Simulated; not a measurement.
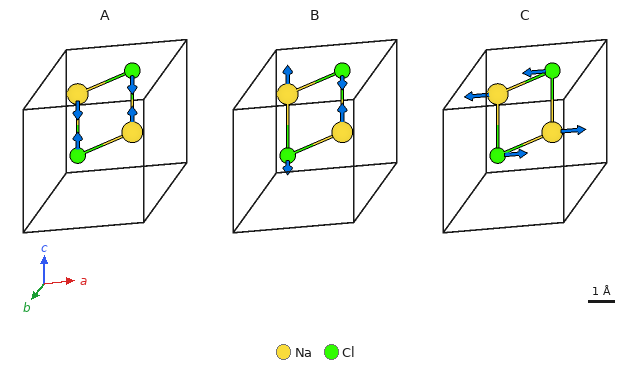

Three optical modes of a crystal of NaCl (a generated structure) at the zone centre, in no order (one member of each degenerate set). Displacements are drawn as blue arrows; their common scale and sign are arbitrary. Style: ball-and-stick. Shown: the cell of the calculation, from a free direction.

These are results of DFT PBE, scalar-relativistic, plane waves, PAW, not measurements. Settings: plane-wave cutoff 420 eV; k-point mesh 6 × 6 × 4; occupations fixed; no spin polarisation.

Frequencies are those without the non-analytic (LO–TO) term.

**Rank the modes by frequency, softest first.**

C (84 cm⁻¹), B (155 cm⁻¹), A (180 cm⁻¹). C, E₂g: All motion is along a; atoms of one kind move against one another, with no net shift of any sublattice; it mainly bends the Cl–Na bonds; the kinetic energy is shared as Cl 58 %, Na 42 %. B, A₂u: The Na sublattice moves against the Cl sublattice, along c; it stretches the Cl–Na bonds (2.83 Å); the kinetic energy is shared as Na 61 %, Cl 39 %. A, B₁g: All motion is along c; atoms of one kind move against one another, with no net shift of any sublattice; of the bonds it mainly stretches Cl–Na, some lengthening while others shorten; the kinetic energy is shared as Cl 60 %, Na 40 %.

Run time: the PBE phonon run behind this took 81 s on one thread of Intel Xeon 6975P-C (Granite Rapids), with a peak memory of 0.8 GiB. Launch command: `dft run input.yaml --threads 1 --pin off --max-ram 2048MiB --backend cpu --events-out ev --progress --plain --runs-dir out`. The host was shared, so the time is rough. The program was a development build.
